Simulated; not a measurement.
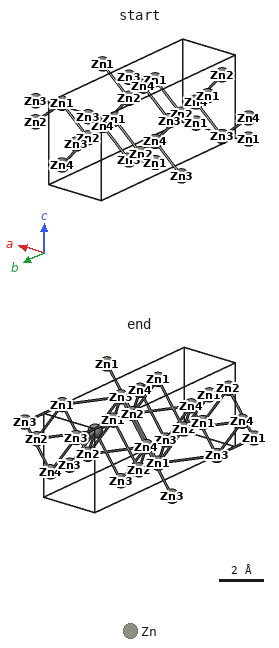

The structure of a crystal of Zn (built on the black phosphorus_64 type) (coarse preliminary run) before (top) and after (bottom) a relaxation, at one scale.

A ball-and-stick model of the conventional cell (2 times the calculation's cell), seen from a free direction. Lengths and directions refer to the drawn axes.

Case: black phosphorus type (Cmce, No. 64).

Method: DFT PBE, scalar-relativistic, plane waves, PAW. Settings: plane-wave cutoff 420 eV; k-point mesh 6 × 6 × 4; occupations gaussian; smearing width 0.1 eV; no spin polarisation; cell and atoms relaxed; force threshold 0.04 eV/Å; at most 70 steps.

### What changed between the two?

The largest moves relative to the cell, 0.52 Å, are those of Zn1, Zn2, Zn3 and Zn4. Zn3 goes along [0 1 −3]. The volume changes by +3.5 %, with a 3.115 → 3.031 Å (−2.7 %), b 9.882 → 10.365 Å (+4.9 %), c 4.122 → 4.181 Å (+1.4 %). Among the contacts that change: Zn1–Zn3 2.074 → 2.747 Å, Zn1–Zn2 3.207 → 2.584 Å, Zn1–Zn3 (another image) 3.464 → 2.868 Å, Zn1–Zn2 (another image) 2.041 → 2.580 Å. New near contacts form: Zn1–Zn2 (3.21 → 2.58 Å), Zn1–Zn3 (3.46 → 2.87 Å), Zn2–Zn4 (3.46 → 2.87 Å), Zn3–Zn4 (3.21 → 2.58 Å). Bond angles that change, for instance: Zn2–Zn1–Zn2 99.5° → 71.9°, Zn2–Zn1–Zn3 103.4° → 90.0°. The space group (tolerance 0.01 Å) goes from Cmce (No. 64) to Fmmm (No. 69). After 8 accepted moves (9 points after the start) the energy has fallen by 5.691 eV per cell of the calculation. Largest force component: 4.6 eV/Å at the start, 0.0099 eV/Å at the end. The pressure goes from 44.54 to −0.06 GPa. The SCF was repeated once at an unchanged geometry on a basis and grid sized afresh for the cell, which shifted the energy by 1.3 meV per cell of the calculation at most. The run took of the order of 40 core-seconds on a shared host.

Limits of the set-up: the k-point mesh may be coarse for a cell with partly filled bands.
